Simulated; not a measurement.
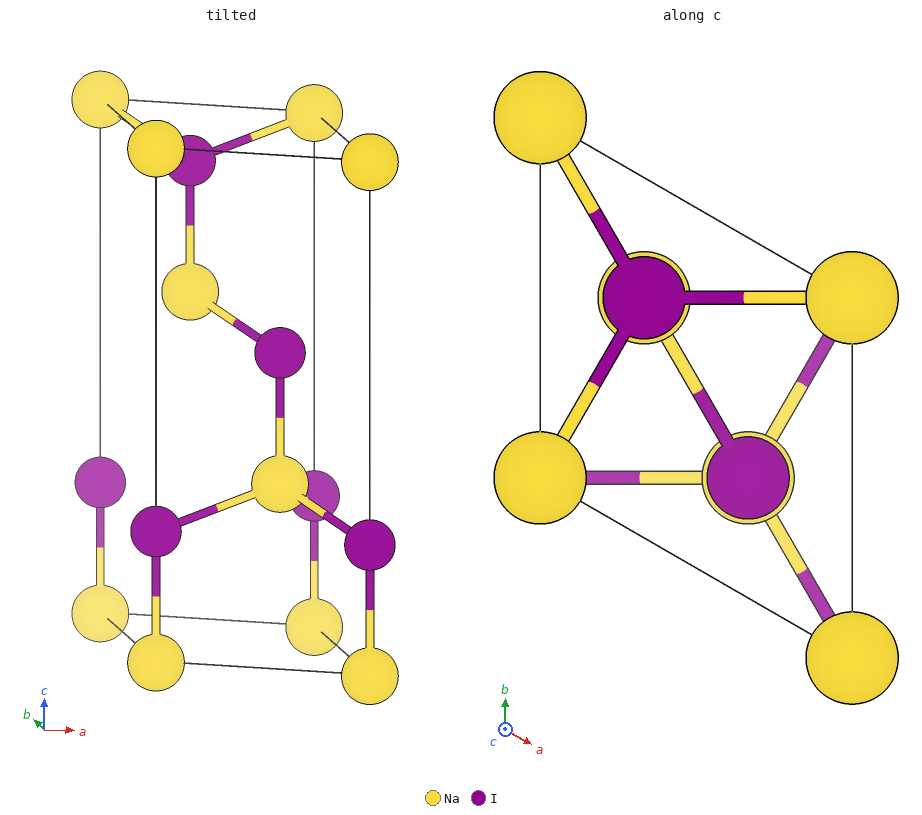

Structure drawing (ball-and-stick), viewed slightly off an axis and along the c axis. Thin lines show the conventional unit cell, with boundary atoms drawn in all their periodic places.

NaI, space group R3m (No. 160), a = 5.011 Å, b = 5.011 Å, c = 11.922 Å, α = 90.00°, β = 90.00°, γ = 120.00°. The initial geometry was a structure type filled with these elements by a generator (whether the compound takes this form wasn't checked). The cell was then strained or its atoms displaced on purpose. It was run through an electronic-structure code as a DFT input.

This one geometry was computed with an electronic-structure code (DFT, plane waves, PAW) at three levels of theory: PBE, r2SCAN and HSE06. It was relaxed with r2SCAN and then strained.

> How does the band gap change with the level of theory?

PBE: a gap of 3.81 eV, direct; r2SCAN: a gap of 4.40 eV, direct; HSE06: a gap of 4.80 eV, direct.

> Collect the results in a table.

| level | cutoff (eV) | k-mesh of the run's cell | gap (eV) | pressure (GPa) |
| --- | --- | --- | --- | --- |
| PBE | 420 | 6×6×6 | 3.81 | 0.7 |
| r2SCAN | 500 | 6×6×6 | 4.40 | 0.4 |
| HSE06 | 420 | 4×4×4 | 4.80 | 0.5 |

Gaps are taken on the k-mesh, the band path or extra points of each run.

Wall time of the runs with 2 atoms in the input: PBE single point, 2 s; r2SCAN single point, 4 s; HSE06 single point, 25 s. They ran on 4 threads (processor not recorded). The times give a sense of scale, and aren't a controlled comparison. The program was a development build.
